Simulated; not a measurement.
**In₄Sb₃As: density, localisation and related maps**

```yaml
crystal:
  lattice:
    - [4.61924, 0.00000, 0.00000]
    - [0.00000, 9.23666, 0.00000]
    - [0.00000, 0.00000, 13.03584]
  atoms:
    - { symbol: As, position: [0.00000, 0.50000, 0.49956] }
    - { symbol: As, position: [0.00000, 0.00000, 0.99956] }
    - { symbol: Sb, position: [0.50000, 0.74956, 0.24989] }
    - { symbol: Sb, position: [0.50000, 0.24956, 0.74989] }
    - { symbol: Sb, position: [0.50000, 0.25044, 0.24989] }
    - { symbol: Sb, position: [0.50000, 0.75044, 0.74989] }
    - { symbol: Sb, position: [0.00000, 0.50000, 0.00102] }
    - { symbol: Sb, position: [0.00000, 0.00000, 0.50102] }
    - { symbol: In, position: [0.50000, 0.50000, 0.38325] }
    - { symbol: In, position: [0.50000, 0.00000, 0.88325] }
    - { symbol: In, position: [0.00000, 0.76006, 0.12079] }
    - { symbol: In, position: [0.00000, 0.26006, 0.62079] }
    - { symbol: In, position: [0.00000, 0.23994, 0.12079] }
    - { symbol: In, position: [0.00000, 0.73994, 0.62079] }
    - { symbol: In, position: [0.50000, 0.00000, 0.37481] }
    - { symbol: In, position: [0.50000, 0.50000, 0.87481] }
```

Space group Amm2; started from the ordered alloy on zincblende lattice prototype, which need not be the ambient phase.

Method: DFT, PBE, plane waves, PAW.

Core electrons are frozen (PAW), and the valence fields are smoothed inside the atomic spheres.

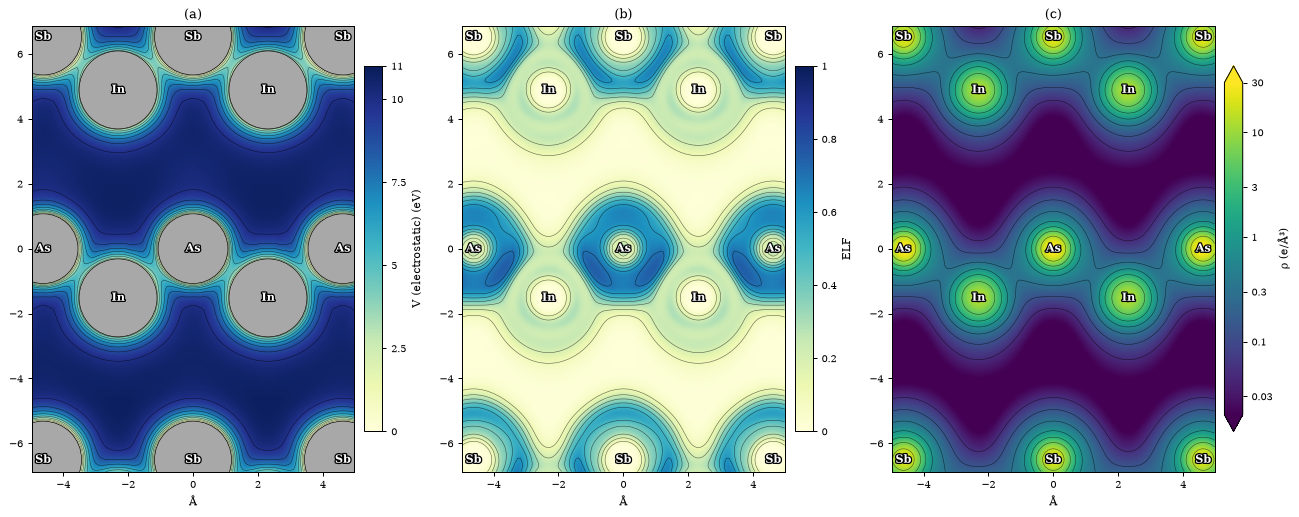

Figure 1. (a) electrostatic potential energy of an electron; (b) electron localisation function; (c) valence pseudo-density on the (010) plane of the conventional cell. Grey discs cover the atomic cores in the potential map.

Q: What do the fields say about this system?

A: The section cuts through As, Sb and In sites. In–Sb (2.84 Å): ρ at the midpoint is about 0.35 e/Å³; the ELF peaks at about 0.65 between the atoms. In–As (2.76 Å): the density is about 0.34 e/Å³ at the midpoint; the ELF peaks at about 0.75 between the atoms; a shared electron pair. Between the atoms the lowest density in this plane is 0.007 e/Å³. Outside the cores the potential energy rises away from the atoms and is highest about 2.8 Å from the nearest atoms; its zero is arbitrary.

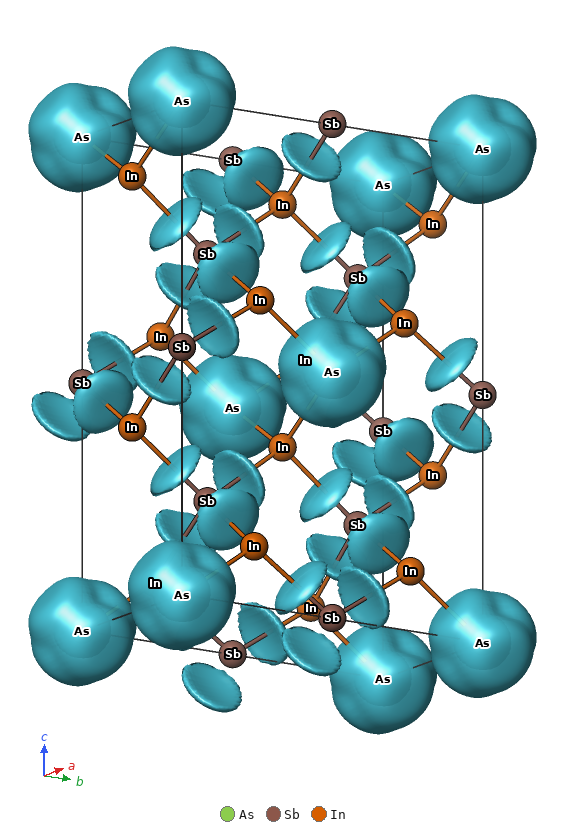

Figure 2. Isosurface of the ELF at 0.6 (cyan), seen at an oblique angle. Core shells and regions of very low density are left out. Sticks mark near contacts.

Q: What do the ELF domains correspond to?

A: The ELF exceeds this value in 24 regions between bonded In–Sb atoms (shared pairs) and two regions on As in which the atom's valence shell and bonds are merged, counted in one cell of 16 atoms. Regions shared between cells count once. Along the contacts the grid gives the following. In–As (2.72 Å): the ELF peaks at about 0.75 between the atoms; a shared electron pair. In–Sb (2.83 Å): the ELF peaks at about 0.65 between the atoms.

The PBE relaxation behind this (8 atoms in its input) took 1.8 min on 4 threads of Arm Neoverse V2, with a peak memory of 0.94 GiB. Launch command: `dft run input.yaml --threads 4 --pin off --max-ram 6451MiB --backend cpu --events-out ev --progress --plain --runs-dir out`. The host was shared with other jobs. The program was a development build.
